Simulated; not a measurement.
System: AlGaP₂, space group R3m (No. 160), 4 atoms in the cell.

```cif
data_structure
_symmetry_space_group_name_H-M 'R3m:H'
_symmetry_Int_Tables_number 160
_cell_length_a 3.8943
_cell_length_b 3.8943
_cell_length_c 19.0781
_cell_angle_alpha 90.000
_cell_angle_beta 90.000
_cell_angle_gamma 120.000
_cell_volume 250.56
loop_
_atom_site_label
_atom_site_type_symbol
_atom_site_symmetry_multiplicity
_atom_site_Wyckoff_symbol
_atom_site_fract_x
_atom_site_fract_y
_atom_site_fract_z
_atom_site_occupancy
Al1 Al 3 a 0.33333 0.66667 0.16682 1
Ga1 Ga 3 a 0.66667 0.33333 0.33324 1
P1 P 3 a 0.33333 0.66667 0.04194 1
P2 P 3 a 0.66667 0.33333 0.20800 1
```

Method: DFT r2SCAN, scalar-relativistic, plane waves, PAW, no spin polarisation, 12×12×12 k mesh, Gaussian smearing of 0.02 eV.

Predict the main features of the band structure. The path is Γ–T–H2|H0–L–Γ–S0|S2–F–Γ.

The bands leave a gap. The gap along this path is 1.92 eV and indirect, from the valence-band top at Γ to the conduction-band bottom at F; the smallest direct gap is 2.17 eV, at Γ. Two bands meet at the valence-band top at Γ: it is doubly degenerate (spin aside). The next level lies only 0.03 eV lower. The top valence band spans 2.1 eV and the lowest conduction band 2.2 eV. The direct gaps are 2.17 eV at Γ, 2.88 eV at F and 4.63 eV at L.

The structure is an invented one, so it need not be a known or stable phase.

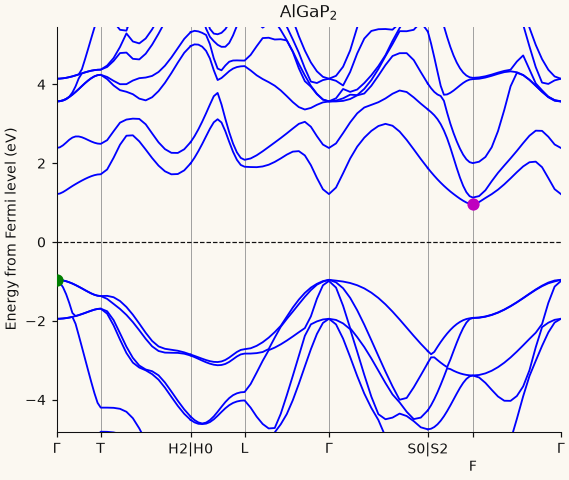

Band structure. Energies are counted from the Fermi level.

Timing: the r2SCAN single point behind this (4 atoms in its input) took 2.5 min (wall time) on one thread of Intel Xeon 6975P-C (Granite Rapids), with a peak memory of 1.2 GiB. Command: `dft run input.yaml --threads 1 --pin off --max-ram 3072MiB --backend cpu --events-out ev --progress --plain --runs-dir out`. The host was shared with other jobs. The program was a development build.
